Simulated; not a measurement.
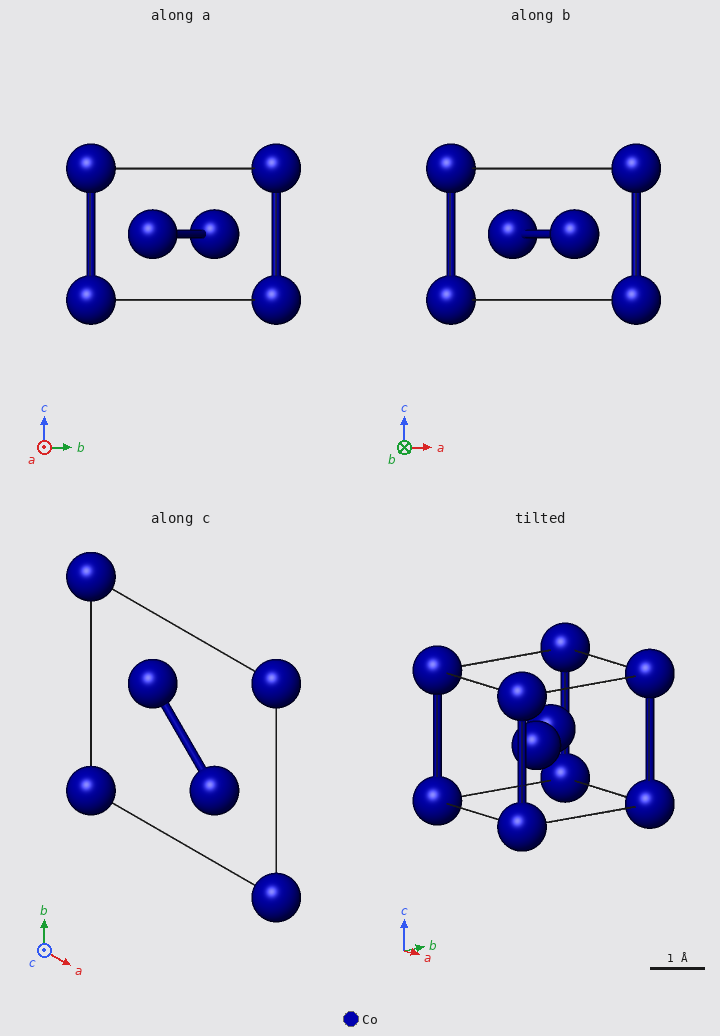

An orthographic ball-and-stick view of the structure, along the a axis, along the b axis, along the c axis and slightly off an axis. Lines trace the edges of the conventional unit cell.

Lattice parameters: a = 3.9995 Å, b = 3.9995 Å, c = 2.4603 Å, α = 90.000°, β = 90.000°, γ = 120.000°.

Convert the drawing into a CIF in P1 with every atom of the cell.

Answer.
```cif
data_structure
_symmetry_space_group_name_H-M 'P 1'
_symmetry_Int_Tables_number 1
_cell_length_a 3.9995
_cell_length_b 3.9995
_cell_length_c 2.4603
_cell_angle_alpha 90.000
_cell_angle_beta 90.000
_cell_angle_gamma 120.000
_cell_volume 34.08
loop_
_atom_site_label
_atom_site_type_symbol
_atom_site_fract_x
_atom_site_fract_y
_atom_site_fract_z
_atom_site_occupancy
Co1 Co 0.0000 0.0000 0.0000 1
Co2 Co 0.3333 0.6667 0.5000 1
Co3 Co 0.6667 0.3333 0.5000 1
```

Starting structure: a structure type filled with this element by a generator (whether the element takes this form wasn't checked). It is drawn as it came out of a relaxation with DFT, RPBE, plane waves (420 eV) with PAW, scalar-relativistic.

Cost: the RPBE relaxation behind this (3 atoms in its input) took 37 s (wall time) on 2 threads of Arm Neoverse V1. The command was `dft run input.yaml --threads 2 --pin off --max-ram 5120MiB --backend cpu --events-out ev --progress --plain --runs-dir out`. The host was shared, so the time is rough. The program was a development build.
